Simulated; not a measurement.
FeN2 (I4_1/amd, No. 141): the end point of a relaxation with DFT PBE, scalar-relativistic, plane waves, PAW; the starting structure was generated, so it need not be a known form of this composition.

```cif
data_structure
_symmetry_space_group_name_H-M 'P 1'
_symmetry_Int_Tables_number 1
_cell_length_a 3.5376
_cell_length_b 3.5376
_cell_length_c 9.6378
_cell_angle_alpha 90.000
_cell_angle_beta 90.000
_cell_angle_gamma 90.000
_cell_volume 120.61
loop_
_atom_site_label
_atom_site_type_symbol
_atom_site_fract_x
_atom_site_fract_y
_atom_site_fract_z
_atom_site_occupancy
Fe1 Fe 0.00000 0.00000 0.00000 1
Fe2 Fe 0.00000 0.50000 0.25000 1
N1 N 0.00000 0.00000 0.19479 1
N2 N 0.00000 0.50000 0.44479 1
N3 N 0.00000 0.50000 0.05521 1
N4 N 0.50000 0.50000 0.30521 1
Fe3 Fe 0.50000 0.50000 0.50000 1
Fe4 Fe 0.50000 0.00000 0.75000 1
N5 N 0.50000 0.50000 0.69479 1
N6 N 0.50000 0.00000 0.94479 1
N7 N 0.50000 0.00000 0.55521 1
N8 N 0.00000 0.00000 0.80521 1
```

What will a Z-contrast image along [111] show? Simulated incoherent Z contrast: every atom adds Z^1.7 spread by a probe of 0.62 Å full width; channelling and multiple scattering are left out. A slight drift was added.

The columns repeat on a centred rectangular net of 4.44 × 5.00 Å (plane group c2mm). The brightest columns hold 1 Fe per repeat. The N columns make no clear peak of their own: they are too faint or too near a brighter column. The shortest distance between visible columns is 1.25 Å in projection (between Fe columns). Along the beam the structure repeats every 5.43 Å (by the cell; the image doesn't show it).

| column | atoms along the beam per repeat | peak brightness |
| --- | --- | --- |
| Fe | 1 Fe | 100 % |
| N | 1 N | 10 % |

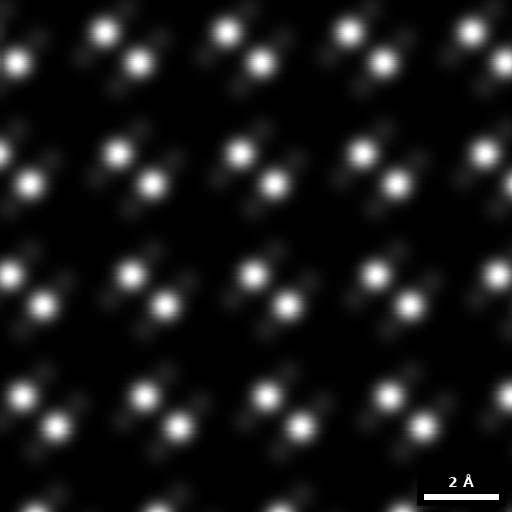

The simulated image.

The PBE cell relaxation behind this (6 atoms in its input) took 2 min of wall time on one thread of Arm Neoverse V2. The command was `dft run input.yaml --threads 1 --pin off --max-ram 2560MiB --backend cpu --events-out ev --progress --plain --runs-dir out`. The host was shared, so the time is rough. The program was a development build.
